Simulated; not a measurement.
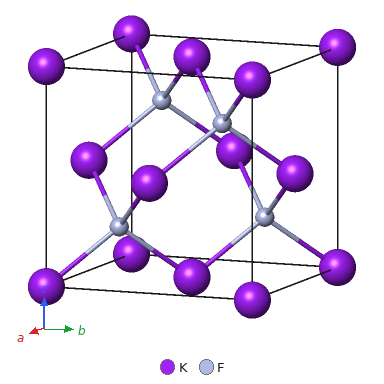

System: KF, space group F-43m (No. 216) (cell built by us, not taken from a database). The picture shows the conventional cell.

Input file:
```
crystal:
  lattice:
    - [0.0, 2.915, 2.915]
    - [2.915, 0.0, 2.915]
    - [2.915, 2.915, 0.0]
  atoms:
    - { symbol: K, position: [0.0, 0.0, 0.0] }
    - { symbol: F, position: [0.25, 0.25, 0.25] }
basis:
  ecutwfc: 420
kpoints:
  mp_grid: { grid: [8, 8, 8] }
hamiltonian:
  xc: pbe
scf:
  occupations: { method: fixed }
output:
  eigenvalues: true
phonons:
  method: dfpt
  dielectric: true
  rigid_motions: translations
  eigenvectors: true
```

Command:
```bash
dft run input.yaml --threads 1 --pin off --max-ram 1228MiB --backend cpu --events-out ev --progress --plain --runs-dir out
```

Method: optical phonons of an insulator on the approach to the zone centre along x, y and z with the field of polar modes, imaginary frequencies are negative; plane waves with PAW datasets. Level: PBE, no spin polarisation.

- wave cutoff: 420 eV
- k mesh: 8×8×8
- occupations: fixed
- pressure: 1.4 GPa

Predict the polar optical modes, transverse and longitudinal, approaching the zone centre along x.

The transverse (TO, twofold) lines lie at 225.2 and the longitudinal (LO) ones at 320.1 cm⁻¹, the same along x, y and z by the cubic symmetry.

```json
{"at": "x", "frequency (cm⁻¹)": "225.2", "degeneracy": "2", "dipole strength ((D/Å)²/amu)": "4.23"}
{"at": "x", "frequency (cm⁻¹)": "320.1", "degeneracy": "1", "dipole strength ((D/Å)²/amu)": "2.11"}
```

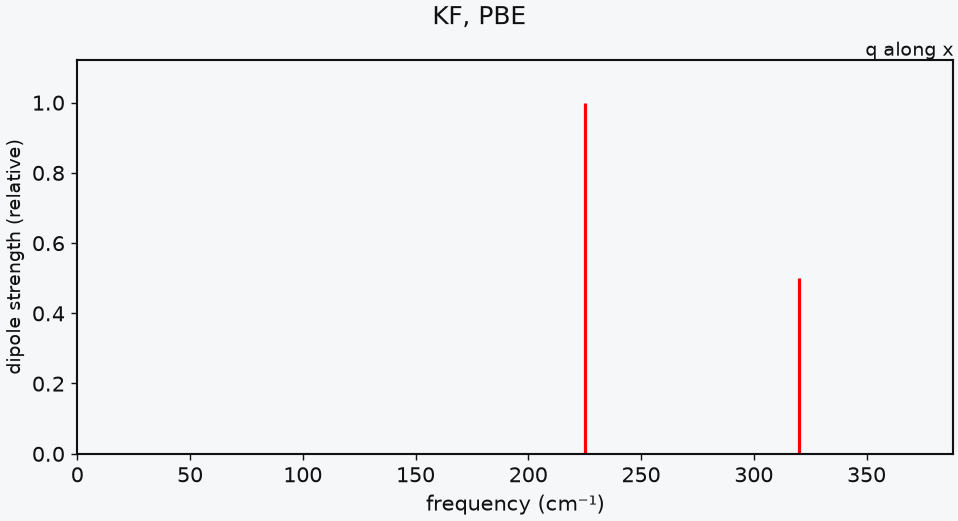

The spectrum is scaled to its strongest line.

Run time: the PBE phonon run behind this took 47 s of wall time on one thread of Arm Neoverse N1, with a peak memory of 0.53 GiB. The host was shared, and the program was a development build.
